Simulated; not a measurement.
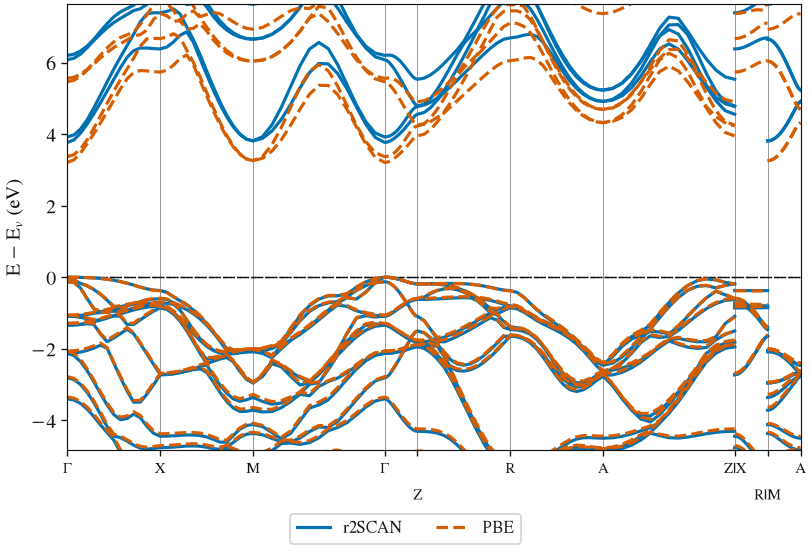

Band structures of Al₃GaN₄, space group P-4m2, 8 atoms in the cell, by two methods on the same cell. Each is counted from its own valence-band top.

Q: How do the methods compare?

A: r2SCAN gives a gap of 3.77 eV along the path and PBE gives a gap of 3.21 eV along the path. Over the top 3 filled bands the two differ by 0.03 eV on average.

Settings. r2SCAN: DFT r2SCAN, scalar-relativistic, plane waves, PAW, no spin polarisation, 8×8×4 k mesh, 500 eV cutoff, Gaussian smearing of 0.02 eV. PBE: DFT PBE, scalar-relativistic, plane waves, PAW, no spin polarisation, 8×8×4 k mesh, 420 eV cutoff, Gaussian smearing of 0.02 eV.

The structure is an invented one, so it need not be a known or stable phase.

Timing: of two timed runs behind this (inputs of 8 atoms), the shorter needed 22 s of wall time and the longer 31 s, on 4 threads of AMD EPYC 9R45 (Zen 5). The hosts were shared, and the program was a development build.
